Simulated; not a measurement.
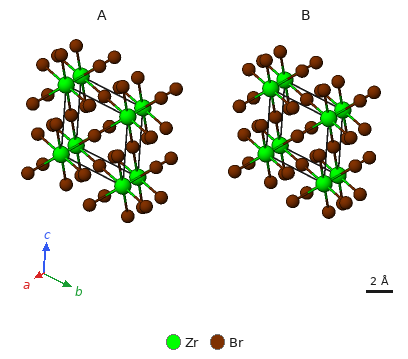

Two geometries of solid ZrBr3 (a generated structure, set up in Im-3m) (coarse preliminary run), drawn at one scale. One is the start of a relaxation, the other its converged end. Style: ball-and-stick. Shown: the cell of the calculation, slightly off an axis.

These are results of DFT PBE, scalar-relativistic, plane waves, PAW, not measurements. Settings: plane-wave cutoff 420 eV; k-point mesh 4 × 4 × 4; occupations gaussian; smearing width 0.1 eV; no spin polarisation; cell and atoms relaxed; force threshold 0.04 eV/Å; at most 70 steps.

**Which one is relaxed?**

Structure B is the relaxed one. The energy falls by 0.377 eV per cell of the calculation in 2 accepted moves (3 points after the start). All forces vanish by symmetry, so only the cell relaxes. Pressure: −4.84 GPa at the start and 0.39 GPa at the end. The SCF was repeated once at an unchanged geometry on a basis and grid sized afresh for the cell, which shifted the energy by 1.7 meV per cell of the calculation at most. No atom moves by more than 0.005 Å relative to the cell. The drawn cell changes as follows: a = b = c 5.564 → 5.233 Å (−6.0 %); the volume changes by −16.8 %. Some distances before and after: Br–Zr 3.212 → 3.021 Å. The space group stays Im-3m (No. 229). The run took 19 s on 1 thread of Intel(R) Xeon(R) Processor @ 2.50GHz (Skylake/Cascade Lake), with other jobs on the host, peak memory 0.39 GiB.

Limits of the set-up: an odd number of electrons was run without spin polarisation, which fails if the electron would localise.
